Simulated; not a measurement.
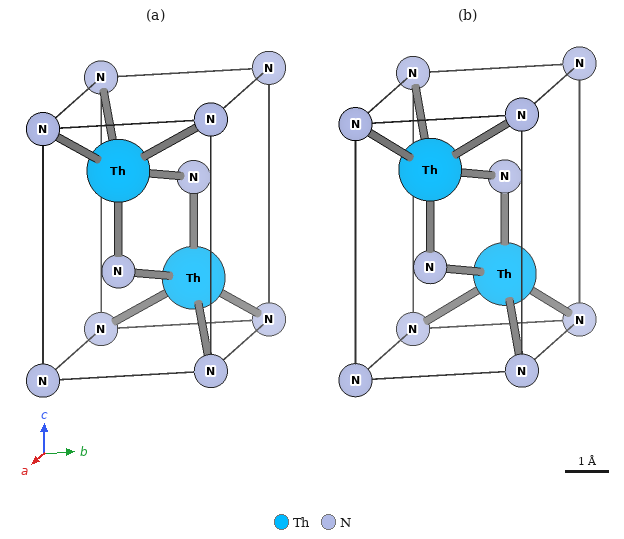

The structure of crystalline Th$_{2}$N$_{3}$ (built on the La2O3 type) (coarse preliminary run) before (left) and after (right) a relaxation, at one scale.

Style: ball-and-stick. Shown: the cell of the calculation, slightly off an axis.

All numbers below come from DFT PBEsol, scalar-relativistic, plane waves, PAW.

The input:
```yaml
crystal:
  lattice:
    - [4.039397598, 0.0, 0.0]
    - [-2.019698799, 3.4982209359, 0.0]
    - [0.0, 0.0, 6.2939928038]
  atoms:
    - { symbol: Th, position: [0.3333333333, 0.6666666667, 0.2467] }
    - { symbol: Th, position: [0.6666666667, 0.3333333333, 0.7533] }
    - { symbol: "N", position: [0.0, 0.0, 0.0] }
    - { symbol: "N", position: [0.3333333333, 0.6666666667, 0.647] }
    - { symbol: "N", position: [0.6666666667, 0.3333333333, 0.353] }
basis:
  ecutwfc: 420
  ecutrho_ratio: 4
kpoints:
  mp_grid: { grid: [6, 6, 4] }
hamiltonian:
  xc: pbesol
scf:
  occupations: { method: gaussian, width: 0.05 }
output:
  forces: true
  stress: true
  eigenvalues: true
relax:
  f_tol: 0.04
  max_steps: 40
  cell: { stress_tol: 0.4, fix: [volume] }
```

Command:
```bash
dft run input.yaml --threads 4 --pin off --max-ram 8192MiB --backend cpu --events-out ev --progress --plain --runs-dir out
```

Q: Describe what moved and what it gained.

A: The energy falls by 16.6 meV per atom in 3 accepted moves (5 points after the start). Largest force component: 0.94 eV/Å at the start, 0.032 eV/Å at the end. The pressure goes from −16.70 to −14.51 GPa. The line search rejected the trial step at point 1 of the run, counted from 0. The SCF was repeated once at an unchanged geometry on a basis and grid sized afresh for the cell, which shifted the energy by 0.1 meV per atom at most. The largest moves relative to the cell, 0.065 Å, are those of Th1 and Th2. Th2 goes along −c. Largest moves by element: Th 0.065 Å, N 0.060 Å. The drawn cell changes at constant volume: a = b 4.039 → 4.004 Å (−0.9 %), c 6.294 → 6.407 Å (+1.8 %). Some distances before and after: Th1–N4 2.519 → 2.440 Å, Th1–N3 2.802 → 2.837 Å, Th1–N5 2.426 → 2.408 Å. Among the angles between lasting bonds that change: Th1–N3–Th2 87.7° → 90.3°, Th1–N3–Th1 92.3° → 89.7°. The space group stays P-3m1 (No. 164). The run took 5.8 s on 4 threads of Arm Neoverse V2 (shared host), peak memory 0.43 GiB.
